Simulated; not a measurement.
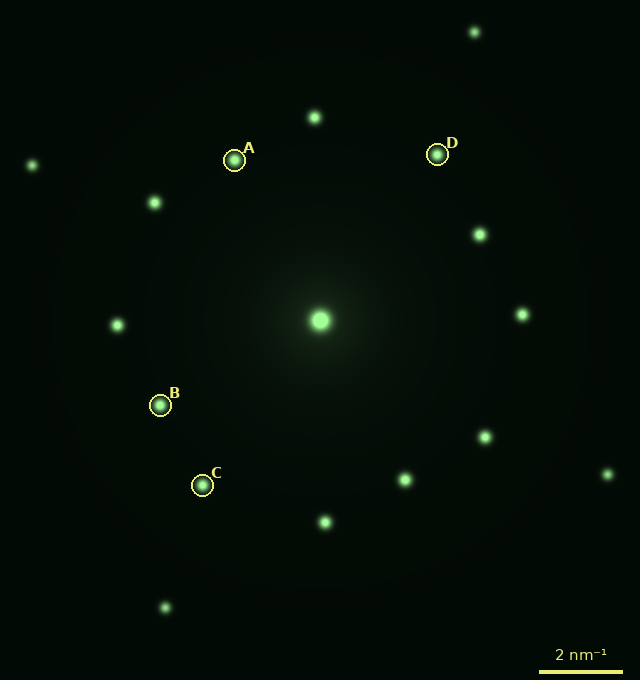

Computed electron diffraction pattern, 200 kV, single scattering only, B = 1 Å². The zone axis points towards the electron source and the pattern is seen from the source side.

Crystal: Cu, space group Pm-3n (No. 223), a = 4.545 Å. Structure: the input geometry of an electronic-structure calculation (not necessarily at equilibrium); the starting structure was generated, so it need not be a known form of this composition.

Spot A is indexed -2 0 0 and spot B 0 -2 0.

What are the indices of the remaining marked spots?

C = −(1/2)A + B = 1 -2 0 (d = 2.033 Å). D = (1/2)A − B = -1 2 0 (d = 2.033 Å).

Find the zone axis.

The cross product of A and B is parallel to [001]; every spot obeys hu + kv + lw = 0.

Cost: the run behind this (8 atoms in its input) needed 26 s on 2 threads (processor not recorded). The program was a development build.
